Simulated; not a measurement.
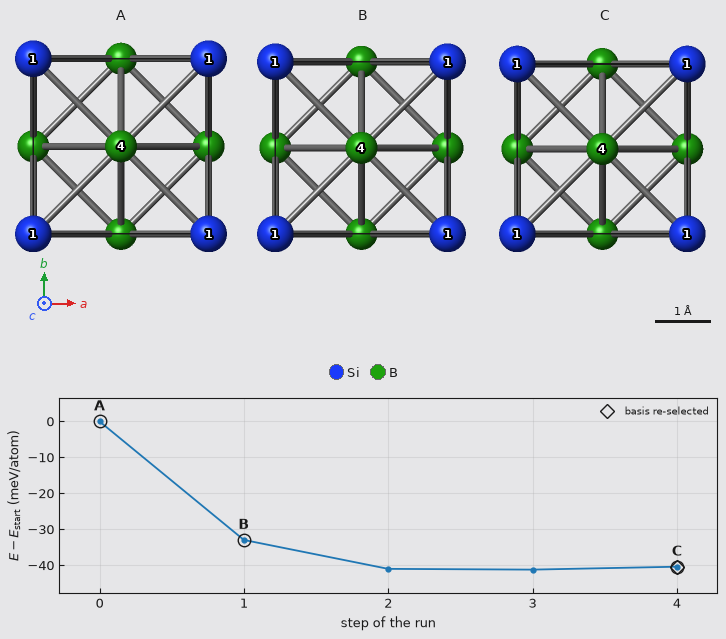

Frames of a relaxation of solid SiB₃ (built on the Cu3Au (L1_2)_221 type) (coarse preliminary run), marked on the history of the run. Style: ball-and-stick. Shown: the cell of the calculation, along the c axis.

Case: Cu3Au (L1_2) type (Pm-3m, No. 221).

Theory: DFT PBE, scalar-relativistic, plane waves, PAW. (plane-wave cutoff 420 eV; k-point mesh 6 × 6 × 6; occupations gaussian; smearing width 0.1 eV; no spin polarisation; cell and atoms relaxed; force threshold 0.04 eV/Å; at most 70 steps)

**Describe the path.**

After 3 accepted moves (4 points after the start) the energy has fallen by 40.4 meV per atom. All forces vanish by symmetry, so only the cell relaxes. Pressure: −15.77 GPa at the start and −0.25 GPa at the end. The SCF was repeated once at an unchanged geometry on a basis and grid sized afresh for the cell, which shifted the energy by 0.8 meV per atom at most. The atoms keep their places relative to the cell (all moves are under 0.005 Å). Cell: a = b = c 3.225 → 3.127 Å (−3.0 %). Volume −8.8 %. Among the contacts that change: B–Si 2.280 → 2.211 Å, B–B 2.280 → 2.211 Å. The space group stays Pm-3m (No. 221). The run took 2.8 s on 1 thread of Arm Neoverse V2, on a shared host, peak memory 0.27 GiB. Energy changes below include the shifts from bases selected anew. From step 0 to 1: volume −5.1 %, energy −32.9 meV per atom. From step 1 to 4: volume −3.9 %, energy −7.4 meV per atom.
